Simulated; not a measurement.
## Geometry relaxation of CdSnAs2 (part 2 of 2)

The same run, continued: CdSnAs2 (P3m1, 4 atoms in the cell); DFT, PBEsol, plane waves, PAW, no spin polarisation; cutoff 420 eV, 6×6×4 k-mesh, Fermi–Dirac smearing of 0.02 eV. The structure was built on a prototype by a generator; it need not be a known phase. The geometry comes from this level: PBE.

Geometry of the input (Å; fractional positions):
```
4.3826  0.0000  0.0000
-2.1913  3.7954  0.0000
0.0000  0.0000  7.1495
Cd 0.3333  0.6667  -0.0266
Sn 0.6667  0.3333  0.5226
As 0.3333  0.6667  0.3669
As 0.6667  0.3333  0.8871
```

```
basis re-selected at this cell: Δ(F+E_penalty+E_count) = +1.047e-3 eV, ΔP = -0.001 GPa vs the last step (what re-selecting the basis moved, of the pressure what is left beyond the Pulay correction that the steps carried, after the strain that the cell walked since its last selection, with what the two solves' SCF thresholds leave and, on support functions, any second-order correction that the steps lacked; it is no measure of the basis error at this ecutwfc). This SCF's stress stands 2.07e-3 GPa from its target on what of the cell is left free (relax.cell.stress_tol is 5.00e-2 GPa) and its largest allowed force component is 4.22e-3 eV/Å (relax.f_tol is 5.00e-3 eV/Å): within both
SCF converged after 6 iterations
Free energy (F): -23759.943544 eV
Harris-Foulkes:  -23759.943544 eV  (|F-HF|=1.09e-11)
Internal energy: -23759.942142 eV  (E = F + TS)
E sigma→0 (E₀):  -23759.942843 eV
Entropy (-TS):   -0.001402 eV (-0.350 meV/atom)
Fermi energy:    8.393857 eV
--- Per-component energies (eV) ---
  E_band       = -1145.094755
  E_kinetic    = 897.815464
  E_local      = -9032.937441  (includes V_loc(G=0)·N_el)
  E_nonlocal   = -1331.030724
  E_hartree    = 4614.735241
  E_xc         = -710.985525
  E_vxc        = -475.183915  (∫ρ·V_xc dr)
  E_paw        = -11665.663019  (= ΣΔE_a)
  E_vpaw       = -433.228707  (= ΣTr[D̂ρ^β])
  E_aug_tail   = 0.000026  (compensation charges beyond the density's cutoff)
  E_ewald      = -6534.435820
  E_core_change = 2.559657  (= ΣΔE_core)
  E_smearing   = -0.001402  (= −TS)
  E_closure    = 0.000000  (closes the sum)
  Σ components = -23759.943544   (vs F -23759.943544, Δ=0.00e0)
--- Forces (eV/Å), atoms counted from 1 ---
  atom   1  Cd    -0.00000000     0.00000000    -0.00307279
  atom   2  Sn    -0.00000000     0.00000000     0.00421936
  atom   3  As     0.00000000    -0.00000000     0.00139812
  atom   4  As     0.00000000    -0.00000000    -0.00254452
  max |Σ_I F_I| component: 1.69e-7 eV/Å
--- Stress (GPa, compression-positive) ---
       -0.001885      -0.000000       0.000000
       -0.000000      -0.001885       0.000000
        0.000000      -0.000000      -0.002071
  P = ⅓ Tr σ = -0.0019 GPa (-0.019 kbar)
--- Band table (eV; the first three rows and the last of 24) ---
  k-point 0: bands = ["-93.8808", "-54.9923", "-54.9589", "-54.9589", "-27.5510", "-27.5510", "-27.4994", "-27.4994", "-27.4852", "-26.7403", "-26.7020", "-26.7020", "-26.6211", "-26.6211", "-13.5785", "-13.5785", "-13.5645", "-13.5241", "-13.5241", "-4.0823", "-2.7155", "-0.2232", "-0.2232", "0.1186", "0.1186", "0.2411", "1.7532", "6.5651", "6.5651", "6.8736", "7.9130", "8.6201", "8.6201", "9.4167", "10.8266", "10.8266", "12.0207", "14.2205", "14.2205"]
  k-point 1: bands = ["-93.8808", "-54.9923", "-54.9589", "-54.9589", "-27.5510", "-27.5510", "-27.4994", "-27.4994", "-27.4852", "-26.7403", "-26.7020", "-26.7020", "-26.6211", "-26.6211", "-13.5785", "-13.5785", "-13.5644", "-13.5241", "-13.5241", "-4.0142", "-2.8245", "-0.2232", "-0.2232", "-0.0095", "0.1180", "0.1180", "2.4244", "5.9438", "6.6220", "6.6220", "8.0407", "8.4812", "8.4812", "10.1016", "10.9221", "10.9221", "11.7537", "13.9234", "13.9234"]
  k-point 2: bands = ["-93.8808", "-54.9923", "-54.9589", "-54.9589", "-27.5510", "-27.5510", "-27.4994", "-27.4994", "-27.4852", "-26.7403", "-26.7020", "-26.7020", "-26.6211", "-26.6211", "-13.5785", "-13.5785", "-13.5644", "-13.5241", "-13.5241", "-3.9320", "-2.9483", "-0.2232", "-0.2232", "-0.1705", "0.1173", "0.1173", "3.2669", "4.9573", "6.6854", "6.6854", "8.1196", "8.3426", "8.3426", "10.3601", "11.0166", "11.0166", "12.3197", "13.4067", "13.6781"]
  k-point 23: bands = ["-93.8808", "-54.9923", "-54.9591", "-54.9591", "-27.5507", "-27.5507", "-27.4994", "-27.4994", "-27.4850", "-26.7400", "-26.7022", "-26.7020", "-26.6214", "-26.6211", "-13.5847", "-13.5671", "-13.5527", "-13.5288", "-13.5284", "-2.6468", "-2.5608", "-0.0792", "-0.0577", "0.0185", "0.0903", "0.4144", "1.1441", "3.5215", "4.1802", "5.5702", "6.0865", "7.0376", "9.4648", "10.3339", "11.4856", "12.6236", "13.5246", "13.8499", "14.6289"]
--- Relaxed structure (5 steps of the walk, 5 accepted, 1 SCFs on fresh bases) ---
  F+E_penalty+E_count = -23759.94354368 eV   max|allowed force component| = 4.219e-3 eV/Å   (the final SCF, on the basis selected at the relaxed cell)
  cell:  # Å, volume = 112.7206 Å³
    - [4.308292930011222, 2.8378134401830007e-11, -5.721288800739384e-34]
    - [-2.1541464650301867, 3.731091124320421, 8.787318228764671e-35]
    - [-9.333387982955164e-34, -3.733355193182063e-34, 7.01232544702621]
  atoms:
    - { symbol: Cd, position: [0.33333333333333326, 0.6666666666666667, -0.02465887611327222] }
    - { symbol: Sn, position: [0.6666666666666666, 0.33333333333333337, 0.5214178099915451] }
    - { symbol: As, position: [0.33333333333333326, 0.6666666666666667, 0.36481734791390913] }
    - { symbol: As, position: [0.6666666666666666, 0.33333333333333337, 0.8884237181078181] }
```

File rho_z.tsv:
```
# z_ang	rho[e/angstrom^3]
# format = dft-planar-average/11
# lattice	4.308292930	0.000000000	-0.000000000
# lattice	-2.154146465	3.731091124	0.000000000
# lattice	-0.000000000	-0.000000000	7.012325447
# sites	4
# site	48	-0.000000000	2.487394083	-0.172916064
# site	50	2.154146465	1.243697041	3.656351378
# site	33	-0.000000000	2.487394083	2.558217972
# site	33	2.154146465	1.243697041	6.229916246
0.000000	1.272774e0
0.146090	9.501080e-1
0.292180	6.163464e-1
0.438270	3.576967e-1
0.584360	2.002379e-1
0.730451	1.206874e-1
0.876541	8.400299e-2
1.022631	6.824218e-2
1.168721	6.438418e-2
1.314811	6.891923e-2
1.460901	8.102153e-2
1.606991	1.011350e-1
1.753081	1.323769e-1
1.899171	1.893747e-1
2.045262	3.086052e-1
2.191352	5.334905e-1
2.337442	8.439410e-1
2.483532	1.097203e0
2.629622	1.126128e0
2.775712	9.312381e-1
2.921802	6.881937e-1
3.067892	5.597835e-1
3.213982	5.829878e-1
3.360073	7.034099e-1
3.506163	8.299013e-1
3.652253	8.720460e-1
3.798343	7.887273e-1
3.944433	6.137902e-1
4.090523	4.220152e-1
4.236613	2.709735e-1
4.382703	1.764256e-1
4.528794	1.262673e-1
4.674884	1.026357e-1
4.820974	9.354088e-2
4.967064	9.376964e-2
5.113154	1.020395e-1
5.259244	1.188285e-1
5.405334	1.474432e-1
5.551424	2.025092e-1
5.697514	3.209870e-1
5.843605	5.523092e-1
5.989695	8.980861e-1
6.135785	1.252418e0
6.281875	1.471724e0
6.427965	1.534999e0
6.574055	1.544820e0
6.720145	1.551079e0
6.866235	1.483612e0
```

File v_z.tsv:
```
# z_ang	v_es[eV]	v_tot[eV]
# format = dft-planar-average/11
# xc	pbesol
# density_cutoff_ev	1680
# datasets	Cd=:simpson_from_first_knot:soft:shift=-1031266	Sn=:simpson_from_first_knot:soft:shift=-491537	As=:simpson_from_first_knot:soft:shift=-1129921
# lattice	4.308292930	0.000000000	-0.000000000
# lattice	-2.154146465	3.731091124	0.000000000
# lattice	-0.000000000	-0.000000000	7.012325447
# sites	4
# site	48	-0.000000000	2.487394083	-0.172916064
# site	50	2.154146465	1.243697041	3.656351378
# site	33	-0.000000000	2.487394083	2.558217972
# site	33	2.154146465	1.243697041	6.229916246
0.000000	3.047170e0	-8.441905e0
0.146090	4.501526e0	-6.227653e0
0.292180	5.918957e0	-3.920730e0
0.438270	7.207794e0	-1.688408e0
0.584360	8.489364e0	5.344798e-1
0.730451	9.693535e0	2.582852e0
0.876541	1.061376e1	4.110215e0
1.022631	1.112465e1	4.873595e0
1.168721	1.133320e1	5.121511e0
1.314811	1.129213e1	5.009219e0
1.460901	1.098274e1	4.543989e0
1.606991	1.028089e1	3.552499e0
1.753081	9.192709e0	1.996836e0
1.899171	8.111982e0	3.569646e-1
2.045262	7.404701e0	-9.582113e-1
2.191352	7.097551e0	-1.866047e0
2.337442	6.943942e0	-2.557258e0
2.483532	6.627951e0	-3.321708e0
2.629622	5.838552e0	-4.476880e0
2.775712	4.540517e0	-6.069018e0
2.921802	3.255203e0	-7.636023e0
3.067892	2.675698e0	-8.524989e0
3.213982	3.178505e0	-8.348706e0
3.360073	4.556798e0	-7.236956e0
3.506163	6.074064e0	-5.799952e0
3.652253	6.981134e0	-4.697009e0
3.798343	7.132299e0	-4.044846e0
3.944433	6.829558e0	-3.578307e0
4.090523	6.492840e0	-2.984213e0
4.236613	6.553427e0	-1.977432e0
4.382703	7.227883e0	-4.962724e-1
4.528794	8.382799e0	1.181138e0
4.674884	9.569761e0	2.572508e0
4.820974	1.037554e1	3.439082e0
4.967064	1.074383e1	3.812644e0
5.113154	1.074931e1	3.682283e0
5.259244	1.028970e1	2.898599e0
5.405334	9.340534e0	1.474828e0
5.551424	8.253644e0	-1.866406e-1
5.697514	7.418318e0	-1.687251e0
5.843605	6.795604e0	-3.049080e0
5.989695	6.128409e0	-4.463787e0
6.135785	5.325199e0	-5.953500e0
6.281875	4.378688e0	-7.464974e0
6.427965	3.337207e0	-8.905104e0
6.574055	2.381882e0	-1.004920e1
6.720145	1.839075e0	-1.052961e1
6.866235	2.039883e0	-1.000727e1
```

Trajectory as extended XYZ (Å, eV, eV/Å), 6 frames, from step=1 to step=6:
```
4
Lattice="4.3826 0.0000 0.0000 -2.1913 3.7954 0.0000 0.0000 0.0000 7.1495" Properties=species:S:1:pos:R:3:forces:R:3 step=1 energy=-23759.89384 pressure_GPa=-2.44
Cd    0.0000    2.5303   -0.1902    0.0000   0.0000  -0.0109
Sn    2.1913    1.2651    3.7364    0.0000   0.0000  -0.0021
As    0.0000    2.5303    2.6229    0.0000   0.0000   0.0096
As    2.1913    1.2651    6.3425    0.0000   0.0000   0.0034
4
Lattice="4.2791 0.0000 0.0000 -2.1395 3.7058 0.0000 0.0000 0.0000 6.9587" Properties=species:S:1:pos:R:3:forces:R:3 step=2 energy=-23759.93588 pressure_GPa=1.21
Cd    0.0000    2.4705   -0.1743    0.0000   0.0000   0.0452
Sn    2.1395    1.2353    3.6243    0.0000   0.0000   0.0554
As    0.0000    2.4705    2.5426    0.0000   0.0000  -0.1015
As    2.1395    1.2353    6.1851    0.0000   0.0000   0.0010
4
Lattice="4.3090 0.0000 0.0000 -2.1545 3.7317 0.0000 0.0000 0.0000 7.0244" Properties=species:S:1:pos:R:3:forces:R:3 step=3 energy=-23759.94416 pressure_GPa=-0.11
Cd    0.0000    2.4878   -0.1760    0.0000   0.0000   0.0051
Sn    2.1545    1.2439    3.6678    0.0000   0.0000  -0.0495
As    0.0000    2.4878    2.5582    0.0000   0.0000   0.0597
As    2.1545    1.2439    6.2426    0.0000   0.0000  -0.0153
4
Lattice="4.3117 0.0000 0.0000 -2.1558 3.7340 0.0000 0.0000 0.0000 7.0091" Properties=species:S:1:pos:R:3:forces:R:3 step=4 energy=-23759.94440 pressure_GPa=-0.05
Cd    0.0000    2.4893   -0.1747    0.0000   0.0000   0.0046
Sn    2.1558    1.2447    3.6526    0.0000   0.0000   0.0346
As    0.0000    2.4893    2.5613    0.0000   0.0000  -0.0429
As    2.1558    1.2447    6.2268    0.0000   0.0000   0.0038
4
Lattice="4.3083 0.0000 0.0000 -2.1541 3.7311 0.0000 0.0000 0.0000 7.0123" Properties=species:S:1:pos:R:3:forces:R:3 step=5 energy=-23759.94459 pressure_GPa=-0.00
Cd    0.0000    2.4874   -0.1729    0.0000   0.0000  -0.0030
Sn    2.1541    1.2437    3.6564    0.0000   0.0000   0.0043
As    0.0000    2.4874    2.5582    0.0000   0.0000   0.0016
As    2.1541    1.2437    6.2299    0.0000   0.0000  -0.0028
4
Lattice="4.3083 0.0000 0.0000 -2.1541 3.7311 0.0000 0.0000 0.0000 7.0123" Properties=species:S:1:pos:R:3:forces:R:3 step=6 energy=-23759.94354 pressure_GPa=-0.00
Cd    0.0000    2.4874   -0.1729    0.0000   0.0000  -0.0031
Sn    2.1541    1.2437    3.6564    0.0000   0.0000   0.0042
As    0.0000    2.4874    2.5582    0.0000   0.0000   0.0014
As    2.1541    1.2437    6.2299    0.0000   0.0000  -0.0025
```

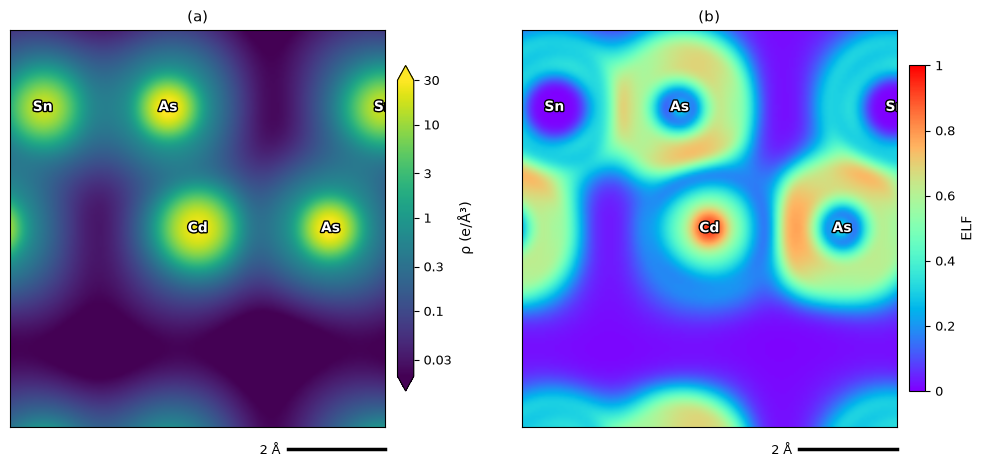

(a) valence electron density; (b) ELF on the (110) plane of the conventional cell. Atoms in the plane: Cd, Sn and As. Cd–As (2.56 Å): the density is about 0.43 e/Å³ at the midpoint; the ELF is about 0.40 at the midpoint. Sn–As (2.57 Å): the density is about 0.47 e/Å³ at the midpoint; the ELF is about 0.65 at the midpoint. Cd–As (2.73 Å): ρ at the midpoint is about 0.32 e/Å³; the ELF peaks at about 0.80 in the valence shell of As, 0.9 Å from its nucleus, and drops to about 0.15 between the two atoms. Away from the nuclei the density in this plane falls to 0.008 e/Å³ at its lowest. The strong features right at Cd lie inside the PAW spheres (semicore, d or f shells) and say nothing about bonding. The fields are those of the smooth PAW valence density.

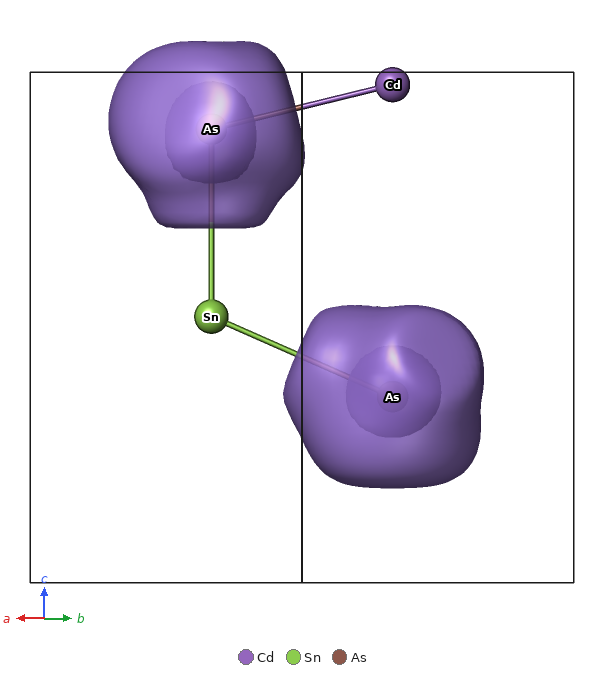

Isosurface of the ELF at 0.55 (purple), seen along [110]. Core shells and regions of very low density are left out. Sticks mark near contacts. The outline is the cell set on symmetry axes. Values along the shortest contacts: Cd–As (2.56 Å): the ELF is about 0.40 at the midpoint. Sn–As (2.57 Å): the ELF is about 0.65 at the midpoint.

Run time: the PBEsol relaxation behind this (4 atoms in its input) took 63 s of wall time on 2 threads of Intel Xeon at 2.5 GHz (Skylake/Cascade Lake), with a peak memory of 0.47 GiB. The command was `dft run input.yaml --threads 2 --pin off --max-ram 2211MiB --backend cpu --events-out ev --progress --plain --runs-dir out`. The host was shared, and the program was a development build.
